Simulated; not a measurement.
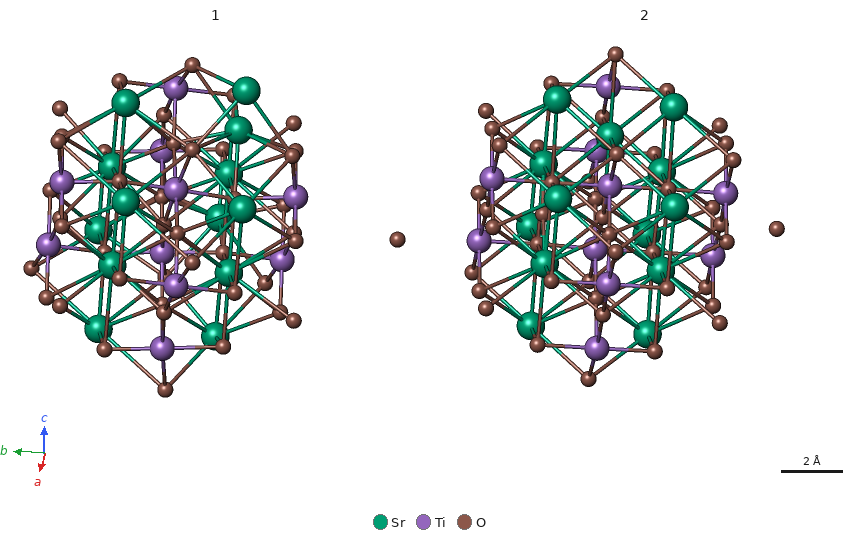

Two geometries of a defect cell of composition Sr₉Ti₈O₂₄, drawn at one scale. One is the start of a relaxation, the other its converged end. A ball-and-stick model of the atoms within 5.8 Å of the atom that moves most (axes of the cell of the calculation (origin shifted)), seen from a free direction.

Level of theory: DFT, PBEsol, PAW, plane waves. Settings: plane-wave cutoff 420 eV; k-point mesh 1 × 1 × 1; mesh shifted by (0.25, 0.25, 0.25); no spin polarisation; atoms relaxed in a fixed cell; force threshold 0.03 eV/Å; at most 80 steps.

> Which one is relaxed?

Structure 1 is the relaxed one. The energy falls by 19.975 eV per cell of the calculation in 27 geometry steps. The largest force component goes from 11 to 0.028 eV/Å. The largest move is that of an O atom, 2.47 Å roughly along [−1 0 1]. By element the largest moves are O 2.47 Å, Sr 1.95 Å, Ti 0.20 Å. The cell stays as it was. Near-neighbour distances that change, for instance: O–Ti 4.360 → 2.011 Å, O–Ti 1.947 → 4.089 Å, O–Sr 4.760 → 2.622 Å, Sr–Sr 2.773 → 4.737 Å. New near contacts form: O–Sr (3.86 → 2.28 Å), O–Sr (4.38 → 2.77 Å), O–Sr (4.41 → 3.06 Å), O–Sr (4.76 → 2.62 Å). Near contacts open: O–Sr (2.74 → 3.99 Å), O–Sr (2.74 → 4.01 Å), O–Sr (2.75 → 4.40 Å), O–Sr (2.75 → 4.62 Å). Among the angles between lasting bonds that change: O–Sr–O 179.1° → 69.0°, Sr–O–Sr 60.2° → 165.5°, O–Ti–O 179.5° → 88.7°.

Limits of the set-up: the periodic images lie only 7.8 Å apart, so the values are limited by the cell's size.

The PBEsol relaxation behind this (41 atoms in its input) took 22 s on one NVIDIA GB300 GPU, with 8 threads of Arm Neoverse V2. Command: `dft run in.yaml --threads 8 --pin off --max-ram 118750MiB --runs-dir r --events-out ev --progress --plain --backend cuda --devices 0,`. The host was shared, and the program was a development build.
